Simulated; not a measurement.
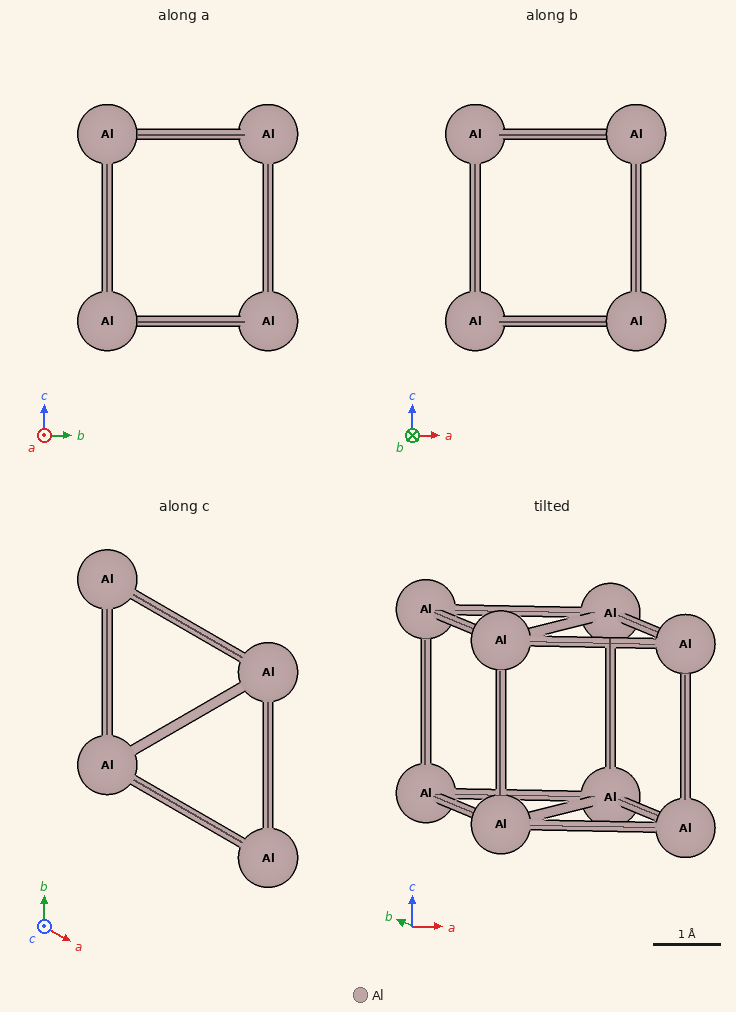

A ball-and-stick picture of a crystal structure, seen along the a axis, along the b axis, along the c axis and slightly off an axis. The parallelepiped is the conventional unit cell.

Lattice parameters: a = 2.7809 Å, b = 2.7809 Å, c = 2.8027 Å, α = 90.000°, β = 90.000°, γ = 120.000°.

> Convert the drawing into a CIF with its space group and independent sites.

```cif
data_structure
_symmetry_space_group_name_H-M 'P 6/m m m'
_symmetry_Int_Tables_number 191
_cell_length_a 2.7809
_cell_length_b 2.7809
_cell_length_c 2.8027
_cell_angle_alpha 90.000
_cell_angle_beta 90.000
_cell_angle_gamma 120.000
_cell_volume 18.77
loop_
_atom_site_label
_atom_site_type_symbol
_atom_site_symmetry_multiplicity
_atom_site_Wyckoff_symbol
_atom_site_fract_x
_atom_site_fract_y
_atom_site_fract_z
_atom_site_occupancy
Al1 Al 1 a 0.0000 0.0000 0.0000 1
```

The model was built from a structure type filled with this element by a generator (whether the element takes this form wasn't checked). Earlier steps of the study may have refined or changed the cell and positions. It went into a calculation with the program.

The PBE single point behind this (8 atoms in its input) took 3.8 s on one thread (processor not recorded). The program was a development build.
